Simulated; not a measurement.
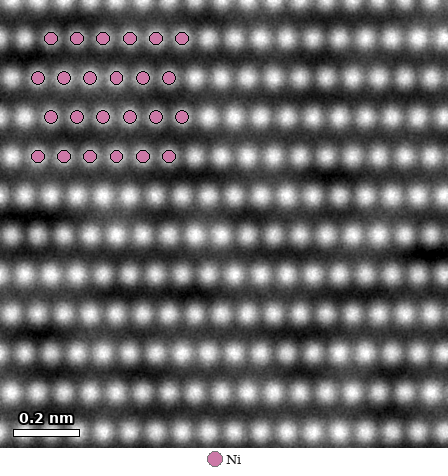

Dark-field STEM-like image of Ni (Fm-3m, No. 225) along [221]. Simulated incoherent Z contrast: every atom adds Z^1.7 spread by a probe of 0.50 Å full width; channelling and multiple scattering are left out. The probe carries 25 % of its weight in a tail 2.5 times as wide. The display is stretched by a gamma of 0.8; percentages refer to the linear signal. Shot noise and the speckle of an amorphous layer were added. Structure used: coordinates from a relaxation with DFT r2SCAN, scalar-relativistic, plane waves, PAW; the starting structure was generated, so it need not be a known form of this composition.

Coloured dots in one corner mark the columns of the model.

Describe what the image shows.

The columns repeat on a centred rectangular net of 0.82 × 2.46 Å (plane group c2mm). All columns are alike (Ni). The shortest distance between visible columns is 0.82 Å in projection. Along the beam the structure repeats every 10.43 Å (by the cell; the image doesn't show it).

Timing: the r2SCAN cell relaxation behind this took 2.4 min on one thread (processor not recorded). The program was a development build.
